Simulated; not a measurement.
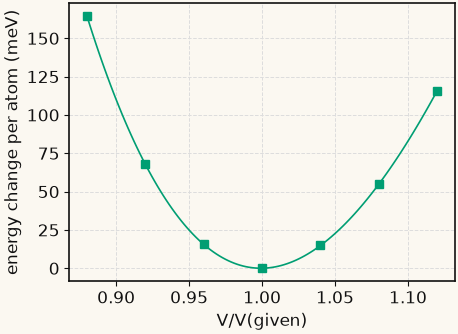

Plotted: energy change per atom against V/V(given).

Computed with an electronic-structure code: plane-wave DFT, scalar-relativistic PAW made under PBE with cores redone for the functional, no dispersion; the given relaxed cell is scaled uniformly, energy at zero smearing counts from the unscaled cell, pressure at the given Fermi-Dirac smearing is positive in compression. Level: r2SCAN, no spin polarisation.

### For which of these solids was it computed?
A. Lu, Pm-3m (No. 221), 32.0 Å³/atom
B. W, Fd-3m (No. 227), 24.3 Å³/atom
C. As, Im-3m (No. 229), 18.8 Å³/atom

B, W: energy change per atom from 0 meV to 164 meV, V0 24.26 Å³/atom, B0 125 GPa. The others give: As, energy change per atom from 0.00 meV to 86.59 meV, V0 18.73 Å³/atom, B0 85.7 GPa; Lu, energy change per atom from 0.00 meV to 50.41 meV, V0 32.08 Å³/atom, B0 29.6 GPa.

Run times: 21 timed runs behind this (r2SCAN equation of state) took 3.9 to 15 s of wall time each (median 7.8 s), on one thread of Intel Xeon Platinum 8259CL (Skylake/Cascade Lake). The hosts were shared, so the times are rough. The program was a development build.
